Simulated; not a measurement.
K₂Te

The calculation's input:

```
crystal:
  lattice:
    - [8.8550639, 0.0, 0.0]
    - [0.0, 5.3758689, 0.0]
    - [0.0, 0.0, 10.5922109]
  atoms:
    - { symbol: K, position: [0.973239, 0.75, 0.828362] }
    - { symbol: K, position: [0.026761, 0.25, 0.171638] }
    - { symbol: K, position: [0.473239, 0.75, 0.671638] }
    - { symbol: K, position: [0.526761, 0.25, 0.328362] }
    - { symbol: K, position: [0.646289, 0.25, 0.929042] }
    - { symbol: K, position: [0.853711, 0.75, 0.429042] }
    - { symbol: K, position: [0.353711, 0.75, 0.070958] }
    - { symbol: K, position: [0.146289, 0.25, 0.570958] }
    - { symbol: Te, position: [0.250599, 0.25, 0.884217] }
    - { symbol: Te, position: [0.249401, 0.75, 0.384217] }
    - { symbol: Te, position: [0.749401, 0.75, 0.115783] }
    - { symbol: Te, position: [0.750599, 0.25, 0.615783] }
basis:
  ecutwfc: 420
kpoints:
  mp_grid: { grid: [4, 6, 4] }
hamiltonian:
  xc: pbe
scf:
  occupations: { method: fixed }
output:
  forces: true
  stress: true
  eigenvalues: true
  write_density: true
  write_potential: true
  elf: true
  volumetric_format: npy
relax:
  adjacent_minimum: "off"
  f_tol: 0.001
  max_steps: 60
  cell: { stress_tol: 0.01 }
```

Command:

```sh
dft run input.yaml --threads 4 --pin off --max-ram 8192MiB --backend cpu --events-out ev --progress --plain --runs-dir out
```

Below, planes, directions and counts refer to the conventional cell (a = 8.85 Å, b = 5.37 Å, c = 10.60 Å, α = 90.00°, β = 90.00°, γ = 90.00°).

The fields are those of the run's last geometry, not of the input's.

Space group Pnma; a structure generated by program, which may or may not match a known phase.

Level of theory: DFT PBE, scalar-relativistic, plane waves, PAW.

The density is the valence pseudo-density of a PAW calculation; it isn't the true density close to the nuclei.

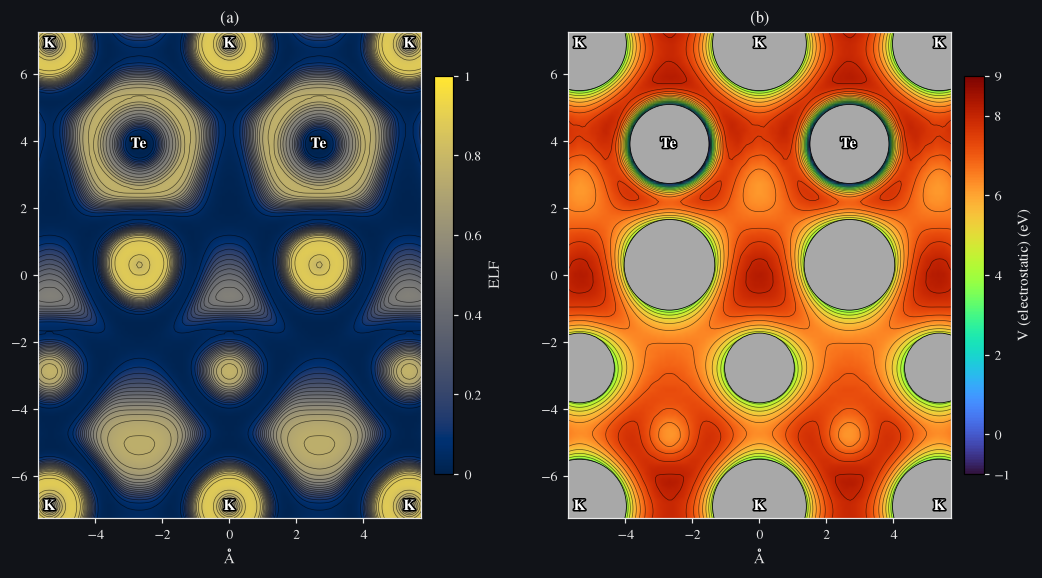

Figure 1. (a) ELF; (b) electrostatic potential (local pseudopotential plus Hartree) felt by an electron on the (101̄) plane of the conventional cell. Grey discs cover the atomic cores in the potential map.

Question: Describe what can be read from this map.

Answer: The section cuts through K and Te sites.
Atoms just off the plane (K, 0.4 Å away) can leave unmarked features too.
The features right at K lie inside the PAW spheres, where the map follows smoothed inner orbitals and isn't to be read closely.
Outside the cores the potential energy rises away from the atoms and is highest about 2.1 Å from the nearest atoms; its zero is arbitrary.

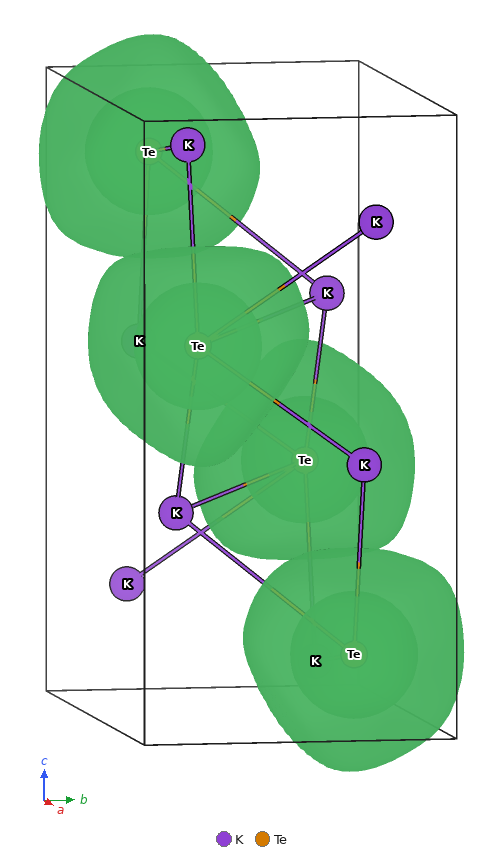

Figure 2. Isosurface of the ELF at 0.6 (green), seen slightly off an axis. Core shells and regions of very low density are left out. Sticks mark near contacts.

Question: What do the ELF domains correspond to?

Answer: The ELF exceeds this value in four regions wrapped around Te (the valence shell of each), counted in one cell of 12 atoms. Regions shared between cells count once. Along the contacts the grid gives the following. K–Te (3.44 Å): the ELF peaks at about 0.75 in the valence shell of Te, 1.4 Å from its nucleus, and drops to about 0.05 between the two atoms: no shared electron pair shows on this line. K–Te (3.54 Å): the ELF peaks at about 0.75 in the valence shell of Te, 1.4 Å from its nucleus, and drops to about 0.05 between the two atoms (no localised pair shows between them).

Question: Metal or insulator at this level of theory?

Answer: It is gapped, with a Kohn–Sham gap of 1.9 eV on the k-point mesh, an upper bound to the gap of this method.

Cost: the PBE cell relaxation behind this (12 atoms in its input) needed 2 min (wall time) on 4 threads of AMD EPYC 7R43 (Zen 3), with a peak memory of 1.7 GiB. The host was shared, and the program was a development build.
